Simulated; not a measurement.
## Field-gradient calculation of Cu₆Sn₅ (charge +4) (part 1 of 2)

- system: Cu₆Sn₅ (22 atoms in the cell, total charge +4)
- method: DFT, PBE, plane waves, PAW, no spin polarisation

Some settings of this run were made unusual or wrong on purpose. Figures and captions count atoms from 1; the log counts them from 0 in places.

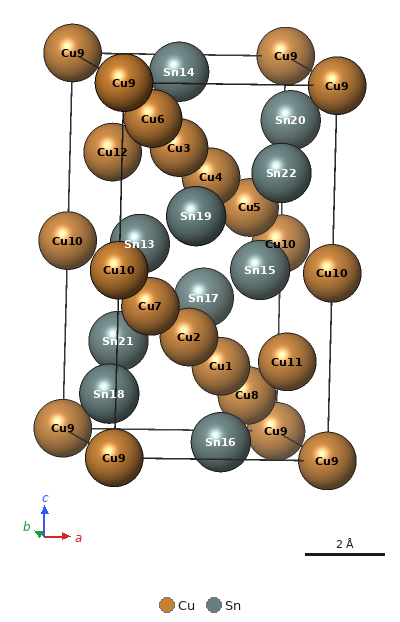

Figure 1. The structure as given in the input (spheres-only view of the cell of the calculation, seen slightly off an axis; atoms are numbered from 1 in the order of the input).

**Input**
```yaml
crystal:
  lattice:
    - [5.518, -3.644, 0.0]
    - [5.518, 3.644, 0.0]
    - [-1.5072309518, 0.0, 9.7248925885]
  atoms:
    - { symbol: Cu, position: [0.6297308695, 0.5736123602, 0.2037215934] }
    - { symbol: Cu, position: [0.4263876398, 0.3702691305, 0.2962784066] }
    - { symbol: Cu, position: [0.3702691305, 0.4263876398, 0.7962784066] }
    - { symbol: Cu, position: [0.5736123602, 0.6297308695, 0.7037215934] }
    - { symbol: Cu, position: [0.8024084025, 0.8109091578, 0.6097650495] }
    - { symbol: Cu, position: [0.1890908422, 0.1975915975, 0.8902349505] }
    - { symbol: Cu, position: [0.1975915975, 0.1890908422, 0.3902349505] }
    - { symbol: Cu, position: [0.8109091578, 0.8024084025, 0.1097650495] }
    - { symbol: Cu, position: [0.0, 0.0, 0.0] }
    - { symbol: Cu, position: [0.0, 0.0, 0.5] }
    - { symbol: Cu, position: [0.8392660429, 0.1607339571, 0.25] }
    - { symbol: Cu, position: [0.1607339571, 0.8392660429, 0.75] }
    - { symbol: Sn, position: [0.2294076758, 0.5540636325, 0.5282419046] }
    - { symbol: Sn, position: [0.4459363675, 0.7705923242, 0.9717580954] }
    - { symbol: Sn, position: [0.7705923242, 0.4459363675, 0.4717580954] }
    - { symbol: Sn, position: [0.5540636325, 0.2294076758, 0.0282419046] }
    - { symbol: Sn, position: [0.6309536186, 0.9408268008, 0.3575479751] }
    - { symbol: Sn, position: [0.0591731992, 0.3690463814, 0.1424520249] }
    - { symbol: Sn, position: [0.3690463814, 0.0591731992, 0.6424520249] }
    - { symbol: Sn, position: [0.9408268008, 0.6309536186, 0.8575479751] }
    - { symbol: Sn, position: [0.2010904115, 0.7989095885, 0.25] }
    - { symbol: Sn, position: [0.7989095885, 0.2010904115, 0.75] }
kpoints:
  mp_grid: { grid: [6, 6, 4] }
scf:
  occupations: { method: fermi_dirac, width: 0.05 }
  max_iter: 60
hamiltonian:
  xc: pbe
  pseudopotentials: { kind: paw }
output:
  forces: true
  stress: true
  populations: true
  efg:
    quadrupole_moments_barn: { Cu: -0.22, Sn: -0.132 }
    contact_densities: true
total_charge: 4
```

Launched with:
```bash
dft run input.yaml --threads 4 --pin off --max-ram 8192MiB --backend cpu --events-out ev --progress --plain --runs-dir out
```

**What the program printed**
```
Sn: output.efg is read without spin–orbit coupling, which moves field gradients at and beside such atoms by some per cent and up to a factor of two; PAW files take it under magnetization.noncollinear and magnetization.spin_orbit
Engine: dft, aarch64-unknown-linux-gnu
Pseudopotentials: kind: paw
Pseudopotential: Cu, paw, valence charge 19, recommended cutoff 420 eV (normal), Cu.paw
Pseudopotential: Sn, paw, valence charge 14, recommended cutoff 420 eV (normal), Sn.paw
Functional definition: PBE
  parameter kappa = 0.804
  parameter beta = 0.06672455060314922
  exchange = pbe_x(kappa = kappa, mu = beta*pi^2/3)
  correlation = pbe_c(beta = beta)
Crystal: 22 atoms, lattice volume = 391.088 Å³
Basis set: ecut = 420 eV, 7637 PW (Γ), exchange–correlation on 90×90×144 points (8 copies of the dense FFT grid, shifted against one another)
Bands: 219, of which v1, the nominal top of the filled ones, is band 182 counted from 1 (181 counted from 0)
Symmetry: 4 space group operations
Space group: C2/c (ITA 15), of the structure as read, at distance tolerance 7.3e-5 Å
k-points: 47 of 144
Non-local potential: Cu, projectors of the file, l = 0: 3, l = 1: 2, l = 2: 3, l = 3: 1
Non-local potential: Sn, projectors of the file, l = 0: 2, l = 1: 2, l = 2: 2, l = 3: 2
PAW form: soft (Blöchl's): semilocal exchange-correlation on the pseudo side does not see the compensation charge
PAW one-centre angular grid: Cu, 590 points (default); XC on 64 Gauss nodes
PAW one-centre angular grid: Sn, 590 points (default); XC on 64 Gauss nodes
Initial density: superposition of atomic densities (neutral atoms scaled as one to the charged cell's electrons: chi_scale 0, normalization atom), corrected by the library's trained network
Initial wavefunctions: pseudopotential atomic-orbital guess
Functional: x = pbe(κ = 0.804, μ = 0.2195149727645171), c = pbe(β = 0.06672455060314922)
SCF iter   1: F=—  HF=-139813.497955 eV  |F-HF|=—  |Δ(HF+E_count)|=         —  Δρ=1.51e-1  dr2=6.26e1  ethr=1.77e-3  ⟨swp⟩=5.0  Hψ=36506  notcnv=0  defer=554
preconditioner: auto → LDOS  [metal: Δε(μ)=0.001 eV  Ē_g=15.666 eV  σ=0.050 eV  W_gap=0.01  n_scr=122 (ndim 8)  ℏωp=30.7 eV  f_vac=0.011  D(μ)=5.93/eV (n_scr^D=28)  β→1.0]
SCF iter   2: F=—  HF=-139937.642881 eV  |F-HF|=—  |Δ(HF+E_count)|=    1.24e2  Δρ=6.94e-1  dr2=1.32e3  ethr=1.77e-3  ⟨swp⟩=5.6  Hψ=30125  notcnv=0  defer=1217  recentre
SCF iter   3: F=—  HF=-139802.457268 eV  |F-HF|=—  |Δ(HF+E_count)|=    1.35e2  Δρ=7.22e-2  dr2=1.65e1  ethr=1.77e-3  ⟨swp⟩=4.0  Hψ=28747  notcnv=0  defer=941
SCF iter   4: F=—  HF=-139799.598974 eV  |F-HF|=—  |Δ(HF+E_count)|=    2.86e0  Δρ=2.11e-2  dr2=1.70e0  ethr=1.77e-3  ⟨swp⟩=2.0  Hψ=15385  notcnv=0  defer=1209
SCF iter   5: F=—  HF=-139799.404126 eV  |F-HF|=—  |Δ(HF+E_count)|=   1.95e-1  Δρ=1.19e-2  dr2=5.99e-1  ethr=4.68e-4  ⟨swp⟩=2.1  Hψ=12315  notcnv=0  defer=1199
SCF iter   6: F=—  HF=-139799.312757 eV  |F-HF|=—  |Δ(HF+E_count)|=   9.14e-2  Δρ=3.14e-3  dr2=4.25e-2  ethr=1.64e-4  ⟨swp⟩=2.2  Hψ=13070  notcnv=0  defer=1199
SCF iter   7: F=—  HF=-139799.312023 eV  |F-HF|=—  |Δ(HF+E_count)|=   7.35e-4  Δρ=1.48e-3  dr2=7.07e-3  ethr=1.17e-5  ⟨swp⟩=1.0  Hψ=11854  notcnv=0  defer=1194
SCF iter   8: F=—  HF=-139799.311530 eV  |F-HF|=—  |Δ(HF+E_count)|=   4.92e-4  Δρ=4.22e-4  dr2=4.48e-4  ethr=1.94e-6  ⟨swp⟩=2.0  Hψ=12547  notcnv=0  defer=1194
SCF iter   9: F=—  HF=-139799.311778 eV  |F-HF|=—  |Δ(HF+E_count)|=   2.48e-4  Δρ=5.78e-4  dr2=1.04e-3  ethr=1.23e-7  ⟨swp⟩=2.0  Hψ=13058  notcnv=0  defer=1194
SCF iter  10: F=—  HF=-139799.311676 eV  |F-HF|=—  |Δ(HF+E_count)|=   1.02e-4  Δρ=7.48e-5  dr2=2.79e-5  ethr=1.23e-7  ⟨swp⟩=2.0  Hψ=13053  notcnv=0  defer=1194
SCF iter  11: F=—  HF=-139799.311659 eV  |F-HF|=—  |Δ(HF+E_count)|=   1.76e-5  Δρ=2.07e-5  dr2=1.73e-6  ethr=7.66e-9  ⟨swp⟩=2.0  Hψ=12825  notcnv=0  defer=1194
SCF iter  12: F=—  HF=-139799.311659 eV  |F-HF|=—  |Δ(HF+E_count)|=   1.59e-7  Δρ=1.34e-5  dr2=5.32e-7  ethr=4.74e-10  ⟨swp⟩=2.0  Hψ=13038  notcnv=0  defer=1194
SCF iter  13: F=-139799.311659 eV  HF=-139799.311659 eV  |F-HF|=2.54e-8  |Δ(HF+E_count)|=   3.23e-8  Δρ=4.04e-6  dr2=4.12e-8  ethr=2.75e-11  ⟨swp⟩=10.1  Hψ=52247  notcnv=0
SCF 1 converged in 13 iterations: F = -139799.311659 eV  dr2 = 4.12e-8
  greatest PAW one-centre occupation: 1.000 electrons in one spin orbital (limit 2), on the Cu atom at site 9 (counted from 0), in its partial waves of l = 0
```

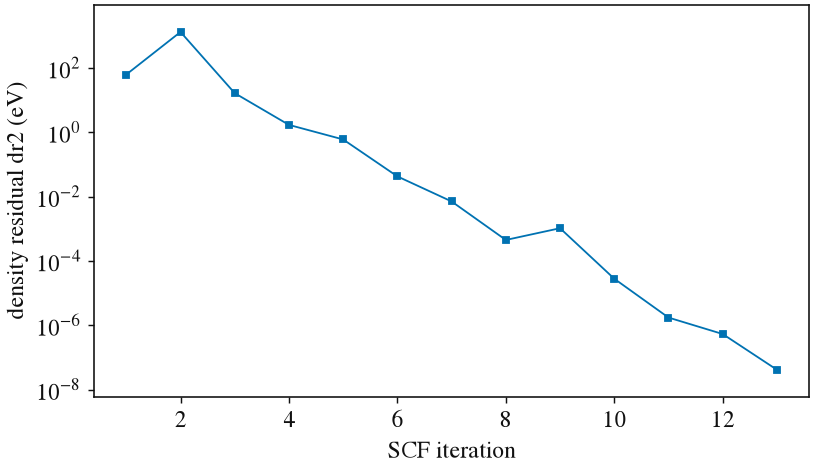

Figure 2. Convergence of the self-consistent field: density residual dr2 against the SCF iteration. The residual falls unevenly and jumps up by a factor of two or more 2 times on the way down.

```
SCF converged after 13 iterations
Free energy (F): -139799.311659 eV
Harris-Foulkes:  -139799.311659 eV  (|F-HF|=2.54e-8)
Internal energy: -139799.257930 eV  (E = F + TS)
E sigma→0 (E₀):  -139799.284794 eV
Entropy (-TS):   -0.053729 eV (-2.442 meV/atom)
Fermi energy:    13.469567 eV
--- Per-component energies (eV) ---
  E_band       = -5559.271668
  E_kinetic    = 5421.276457
  E_local      = -68025.297035  (includes V_loc(G=0)·N_el)
  E_nonlocal   = 4336.293390
  E_hartree    = 31996.884240
  E_xc         = -4858.977197
  E_vxc        = -2295.612738  (∫ρ·V_xc dr)
  E_paw        = -61325.702908  (= ΣΔE_a)
  E_vpaw       = -8989.710497  (= ΣTr[D̂ρ^β])
  E_aug_tail   = 0.003365  (compensation charges beyond the density's cutoff)
  E_ewald      = -47343.738244
  E_smearing   = -0.053729  (= −TS)
  E_closure    = 0.000000  (closes the sum)
  E_deformation_potential = 77.958721  (in the stress; not in F)
  Σ components = -139799.311659   (vs F -139799.311659, Δ=0.00e0)
--- Forces (eV/Å), atoms counted from 1 ---
  atom   1  Cu    -0.02806242     0.01689084    -0.02003235
  atom   2  Cu     0.02806242     0.01689084     0.02003235
  atom   3  Cu     0.02806242    -0.01689084     0.02003235
  atom   4  Cu    -0.02806242    -0.01689084    -0.02003235
  atom   5  Cu     0.01220002    -0.04962365    -0.00903813
  atom   6  Cu    -0.01220002    -0.04962365     0.00903813
  atom   7  Cu    -0.01220002     0.04962365     0.00903813
  atom   8  Cu     0.01220002     0.04962365    -0.00903813
  atom   9  Cu     0.00000000     0.00000000     0.00000000
  atom  10  Cu     0.00000000     0.00000000     0.00000000
  atom  11  Cu     0.00000000    -0.03888710     0.00000000
  atom  12  Cu    -0.00000000     0.03888710    -0.00000000
  atom  13  Sn     0.00925193    -0.02476312     0.00307896
  atom  14  Sn    -0.00925193    -0.02476312    -0.00307896
  atom  15  Sn    -0.00925193     0.02476312    -0.00307896
  atom  16  Sn     0.00925193     0.02476312     0.00307896
  atom  17  Sn     0.03546129    -0.00904357     0.01404054
  atom  18  Sn    -0.03546129    -0.00904357    -0.01404054
  atom  19  Sn    -0.03546129     0.00904357    -0.01404054
  atom  20  Sn     0.03546129     0.00904357     0.01404054
  atom  21  Sn    -0.00000000    -0.06392712    -0.00000000
  atom  22  Sn     0.00000000     0.06392712     0.00000000
  max |Σ_I F_I| component: 1.39e-17 eV/Å
--- Stress (GPa, compression-positive) ---
        4.874041       0.000000      -0.358711
        0.000000       4.414851       0.000000
       -0.358711       0.000000       4.345722
  P = ⅓ Tr σ = 4.5449 GPa (45.449 kbar)
--- PAW observables at the nuclei: V_zz in 10²¹ V/m², potentials from the cell's mean, atoms counted from 1 ---
  atom   1  Cu V_zz =    -2.922119   η = 0.3101   by run symmetry: allowed   C_q = +15.5444 MHz
            electrostatic potential = -3760.323843 V   contact ρ = 147560.509029 e/Å³
  atom   2  Cu V_zz =    -2.922119   η = 0.3101   by run symmetry: allowed   C_q = +15.5444 MHz
            electrostatic potential = -3760.323843 V   contact ρ = 147560.509029 e/Å³
  atom   3  Cu V_zz =    -2.922119   η = 0.3101   by run symmetry: allowed   C_q = +15.5444 MHz
            electrostatic potential = -3760.323843 V   contact ρ = 147560.509029 e/Å³
  atom   4  Cu V_zz =    -2.922119   η = 0.3101   by run symmetry: allowed   C_q = +15.5444 MHz
            electrostatic potential = -3760.323843 V   contact ρ = 147560.509029 e/Å³
  atom   5  Cu V_zz =    -2.936483   η = 0.4008   by run symmetry: allowed   C_q = +15.6208 MHz
            electrostatic potential = -3760.314296 V   contact ρ = 147560.886252 e/Å³
  atom   6  Cu V_zz =    -2.936483   η = 0.4008   by run symmetry: allowed   C_q = +15.6208 MHz
            electrostatic potential = -3760.314296 V   contact ρ = 147560.886252 e/Å³
  atom   7  Cu V_zz =    -2.936483   η = 0.4008   by run symmetry: allowed   C_q = +15.6208 MHz
            electrostatic potential = -3760.314296 V   contact ρ = 147560.886252 e/Å³
  atom   8  Cu V_zz =    -2.936483   η = 0.4008   by run symmetry: allowed   C_q = +15.6208 MHz
            electrostatic potential = -3760.314296 V   contact ρ = 147560.886252 e/Å³
  atom   9  Cu V_zz =    -3.226589   η = 0.5680   by run symmetry: allowed   C_q = +17.1641 MHz
            electrostatic potential = -3760.466561 V   contact ρ = 147558.880447 e/Å³
  atom  10  Cu V_zz =    -3.226589   η = 0.5680   by run symmetry: allowed   C_q = +17.1641 MHz
            electrostatic potential = -3760.466561 V   contact ρ = 147558.880447 e/Å³
  atom  11  Cu V_zz =    +0.557823   η = 0.8551   by run symmetry: allowed   C_q = -2.9674 MHz
            electrostatic potential = -3760.206247 V   contact ρ = 147558.480566 e/Å³
  atom  12  Cu V_zz =    +0.557823   η = 0.8551   by run symmetry: allowed   C_q = -2.9674 MHz
            electrostatic potential = -3760.206247 V   contact ρ = 147558.480566 e/Å³
  atom  13  Sn V_zz =   -12.987304   η = 0.2416   by run symmetry: allowed   C_q = +41.4522 MHz
            electrostatic potential = -8176.533890 V   contact ρ = 1236370.337898 e/Å³
  atom  14  Sn V_zz =   -12.987304   η = 0.2416   by run symmetry: allowed   C_q = +41.4522 MHz
            electrostatic potential = -8176.533890 V   contact ρ = 1236370.337898 e/Å³
  atom  15  Sn V_zz =   -12.987304   η = 0.2416   by run symmetry: allowed   C_q = +41.4522 MHz
            electrostatic potential = -8176.533890 V   contact ρ = 1236370.337898 e/Å³
  atom  16  Sn V_zz =   -12.987304   η = 0.2416   by run symmetry: allowed   C_q = +41.4522 MHz
            electrostatic potential = -8176.533890 V   contact ρ = 1236370.337898 e/Å³
  atom  17  Sn V_zz =    +1.858609   η = 0.3724   by run symmetry: allowed   C_q = -5.9322 MHz
            electrostatic potential = -8176.624636 V   contact ρ = 1236370.252736 e/Å³
  atom  18  Sn V_zz =    +1.858609   η = 0.3724   by run symmetry: allowed   C_q = -5.9322 MHz
            electrostatic potential = -8176.624636 V   contact ρ = 1236370.252736 e/Å³
  atom  19  Sn V_zz =    +1.858609   η = 0.3724   by run symmetry: allowed   C_q = -5.9322 MHz
            electrostatic potential = -8176.624636 V   contact ρ = 1236370.252736 e/Å³
  atom  20  Sn V_zz =    +1.858609   η = 0.3724   by run symmetry: allowed   C_q = -5.9322 MHz
            electrostatic potential = -8176.624636 V   contact ρ = 1236370.252736 e/Å³
  atom  21  Sn V_zz =   -13.518693   η = 0.3303   by run symmetry: allowed   C_q = +43.1482 MHz
            electrostatic potential = -8176.515010 V   contact ρ = 1236372.614055 e/Å³
  atom  22  Sn V_zz =   -13.518693   η = 0.3303   by run symmetry: allowed   C_q = +43.1482 MHz
            electrostatic potential = -8176.515010 V   contact ρ = 1236372.614055 e/Å³
--- Band table (eV; the first three rows and the last of 47) ---
```

Timing: the run behind this (22 atoms in its input) took 2.7 min (wall time) on 4 threads of Arm Neoverse V2. The host was shared, and the program was a development build.
